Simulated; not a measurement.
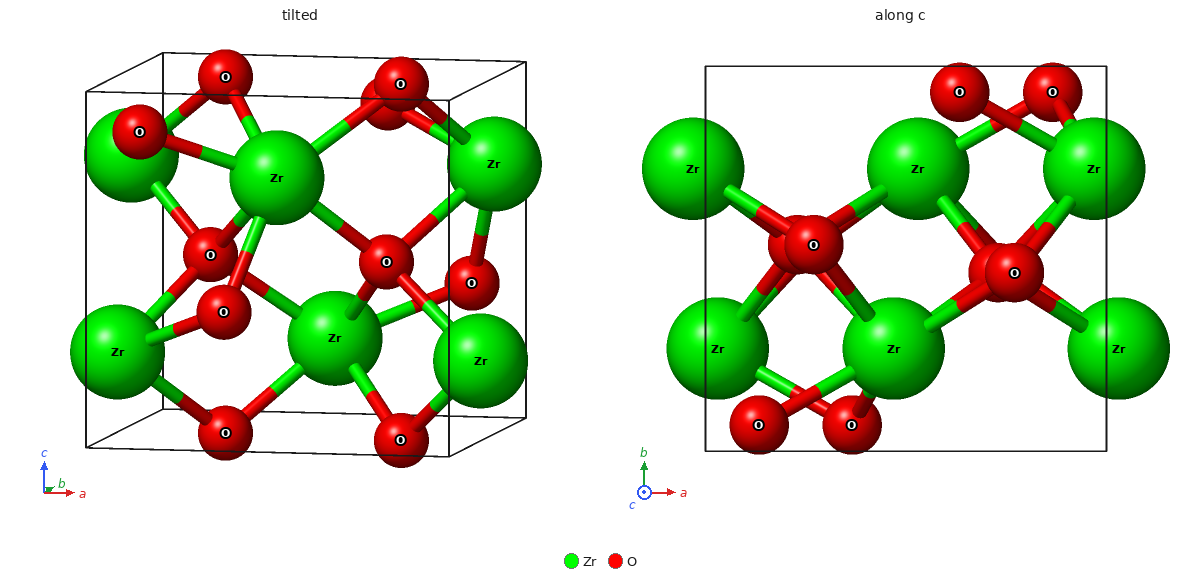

View slightly off an axis and along the c axis, drawn as a ball-and-stick model. The wireframe shows the conventional unit cell.

ZrO2, space group Pca2_1 (No. 29), a = 5.287 Å, b = 5.073 Å, c = 5.098 Å, α = 90.00°, β = 90.00°, γ = 90.00°. The initial geometry was a structure type filled with these elements by a generator (whether the compound takes this form wasn't checked). Earlier steps of the study may have refined or changed the cell and positions. The program was used for an electronic-structure calculation on it.

This one geometry was computed with an electronic-structure code (DFT, plane waves, PAW) at five levels of theory: r2SCAN, PBE, HSE06, PBE0 and PBE with spin-orbit coupling. It was relaxed beforehand with r2SCAN.

Which level gives the highest pressure at this volume, and what does that say about its equilibrium volume?

Answer. Highest: PBE (3.7 GPa) and PBE with spin-orbit coupling (3.7 GPa), which points to the largest equilibrium volume. Lowest, with the smallest volume: HSE06 (-2.6 GPa) and PBE0 (-2.5 GPa). Levels within 0.5 GPa of each other can't be told apart.

How does the band gap change with the level of theory?

Answer. PBE: a gap of 3.89 eV, indirect; PBE with spin-orbit coupling: a gap of 3.89 eV, indirect; r2SCAN: a gap of 4.40 eV, indirect; HSE06: a gap of 5.51 eV, indirect; PBE0: a gap of 6.28 eV, indirect.

Collect the results in a table.

Answer.
| level | cutoff (eV) | k-mesh of the run's cell | gap (eV) | pressure (GPa) |
| --- | --- | --- | --- | --- |
| r2SCAN | 500 | 6×6×6 | 4.40 | 0.0 |
| PBE | 420 | 6×6×6 | 3.89 | 3.7 |
| HSE06 | 420 | 4×4×4 | 5.51 | -2.6 |
| PBE0 | 420 | 4×4×4 | 6.28 | -2.5 |
| PBE with spin-orbit coupling | 420 | 6×6×6 | 3.89 | 3.7 |

Gaps are taken on the k-mesh, the band path or extra points of each run.

Run times: 5 timed runs behind this (inputs of 12 atoms) took 8.7 s to 2.2 min of wall time each (median 42 s), on one NVIDIA H100 GPU, with 2 threads of AMD EPYC 7R13 (Zen 3). For example: r2SCAN single point, 8.7 s; PBE band structure, 8.8 s; PBE0 single point, 2 min; HSE06 single point, 2.2 min. This isn't a like-for-like benchmark. The hosts were shared, so the times are rough. The program was a development build.
